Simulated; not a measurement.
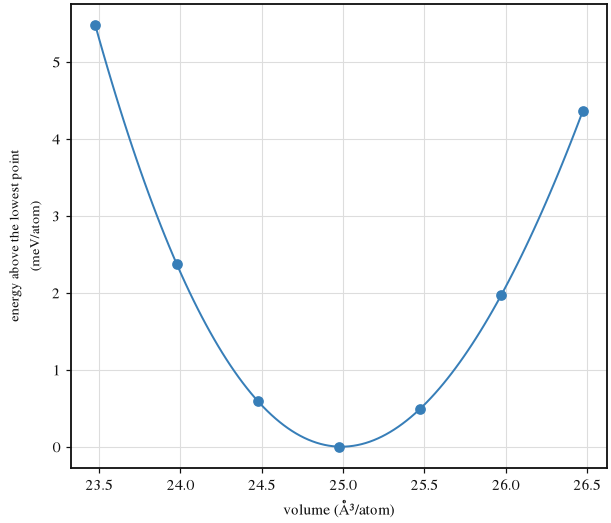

The figure shows the energy above the lowest point against volume for Eu, space group Fm-3m (No. 225) (one of a set of cubic test structures, which need not be the stable phase).

Computed with a development build: equation of state of a cubic crystal from periodic Kohn-Sham density functional theory without spin, third-order Birch-Murnaghan fit to the free energies; pressure corrected for the finite basis. Level: PBE.

- structure type: fcc
- atoms in cell: 1
- space group number: 225
- lattice centring: face-centred primitive
- k mesh: 20×20×20
- occupation method: Fermi–Dirac
- occupation width: 0.06123 eV
- wave cutoff: 660 eV
- datasets: hand-made PAW
- density tolerance: 1e−09 eV
- bands: 15
- density cutoff ratio: 5
- search for lower states: default

From this curve and the settings, what does the calculation give for the pressure at the same points?

The pressure falls from 1.22 GPa at volume 23.48 Å³/atom to −0.90 GPa at 26.47 Å³/atom, and changes sign near 24.99 Å³/atom.

```tsv
volume (Å³/atom)	pressure (GPa)
23.48	1.22
23.98	0.78
24.48	0.38
24.97	0.01
25.47	-0.32
25.97	-0.62
26.47	-0.90
```

Note: cubic model structure, not the ambient form; modest k-mesh, values are not fully converged in k; open f shell treated without spin.
